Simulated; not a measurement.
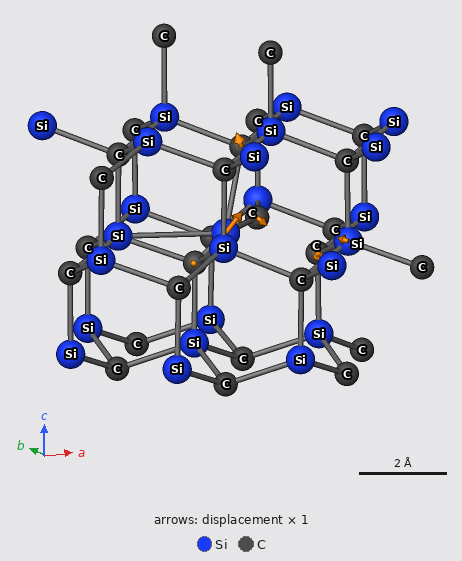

A relaxation of a defect cell of composition Si48C49 (cell charge −2). The starting structure is drawn; orange arrows show the displacements, at their true length.

The picture is a ball-and-stick view of the atoms within 5.0 Å of the atom that moves most (axes of the cell of the calculation (origin shifted)), seen slightly off an axis.

Level of theory: DFT, PBEsol, PAW, plane waves. Settings: plane-wave cutoff 420 eV; k-point mesh 1 × 1 × 1; mesh shifted by (0.25, 0.25, 0.25); no spin polarisation; atoms relaxed in a fixed cell; force threshold 0.03 eV/Å; at most 80 steps.

Q: Which element moves most?

A: Silicon: up to 0.67 Å, against 0.39 Å for carbon.

Q: Describe the change and its energy.

A: The atom that moves furthest is a Si atom (0.67 Å roughly along [3 1 3]). Largest moves by element: Si 0.67 Å, C 0.39 Å. The cell stays as it was. Among the contacts that change: C–Si 1.040 → 1.845 Å, Si–Si 3.724 → 2.989 Å, Si–Si 2.639 → 3.248 Å, C–C 2.114 → 2.679 Å. New near contacts form, among them: Si–Si (2.98 → 2.48 Å). Bond angles that change, for instance: C–Si–C 61.2° → 96.7°, Si–C–Si 137.6° → 107.2°, C–Si–C 130.9° → 113.7°. Over 9 geometry steps the energy falls by 30.687 eV per cell of the calculation. The largest force component goes from 99 to 0.011 eV/Å. The run took 7 s on 1 × NVIDIA GB200 with 8 threads of Arm Neoverse-V2, peak memory 1.9 GiB.

Limits of the set-up: the cell is charged, on a uniform background, and energies carry no finite-size correction.
